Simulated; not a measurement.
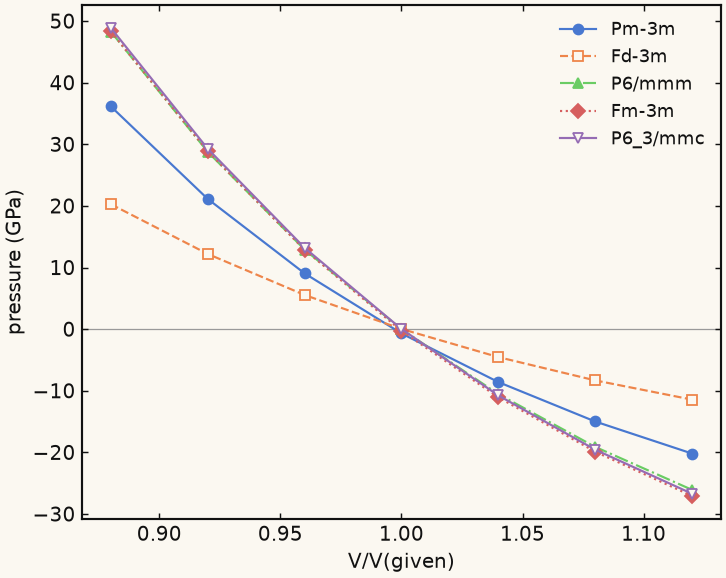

The plot gives the computed pressure against V/V(given), with one curve for each structure, for W.

Computed with an electronic-structure code: plane-wave DFT, scalar-relativistic PAW made under PBE with cores redone for the functional, no dispersion; the given relaxed cell is scaled uniformly, energy at zero smearing counts from the unscaled cell, pressure at the given Fermi-Dirac smearing is positive in compression. Level: r2SCAN, no spin polarisation.

- wave cutoff: 500 eV
- smearing width: 0.1 eV

Settings that differ: Pm-3m: k mesh 13×13×13; Fd-3m: k mesh 11×11×11; P6/mmm: k mesh 9×9×14; Fm-3m: k mesh 15×15×15; P6_3/mmc: k mesh 15×15×4; V(given) differs: Pm-3m 18.03 Å³/atom, Fd-3m 24.28 Å³/atom, P6/mmm 16.29 Å³/atom, Fm-3m 16.22 Å³/atom, P6_3/mmc 16.27 Å³/atom.

Tabulate the plotted points.

Pm-3m:
```tsv
V/V(given)	pressure (GPa)
0.88	36.14
0.92	21.13
0.96	9.05
1.00	-0.70
1.04	-8.59
1.08	-14.99
1.12	-20.19
```

Fd-3m:
```tsv
V/V(given)	pressure (GPa)
0.88	20.27
0.92	12.20
0.96	5.54
1.00	0.03
1.04	-4.54
1.08	-8.32
1.12	-11.44
```

P6/mmm:
```tsv
V/V(given)	pressure (GPa)
0.88	48.28
0.92	28.78
0.96	12.91
1.00	-0.01
1.04	-10.54
1.08	-19.11
1.12	-26.08
```

Fm-3m:
```tsv
V/V(given)	pressure (GPa)
0.88	48.31
0.92	28.86
0.96	12.88
1.00	-0.28
1.04	-11.07
1.08	-19.89
1.12	-27.07
```

P6_3/mmc:
```tsv
V/V(given)	pressure (GPa)
0.88	48.87
0.92	29.27
0.96	13.20
1.00	0.02
1.04	-10.76
1.08	-19.56
1.12	-26.71
```

Run times: 35 timed runs behind this (r2SCAN equation of state) took 2.6 to 33 s of wall time each (median 8.5 s), on one thread of Intel Xeon Platinum 8259CL (Skylake/Cascade Lake). Launch command: `dft run input.yaml --threads 1 --pin off --max-ram 3584MiB --backend cpu --events-out ev --progress --plain --runs-dir out`. The hosts were shared, so the times are rough. The program was a development build.
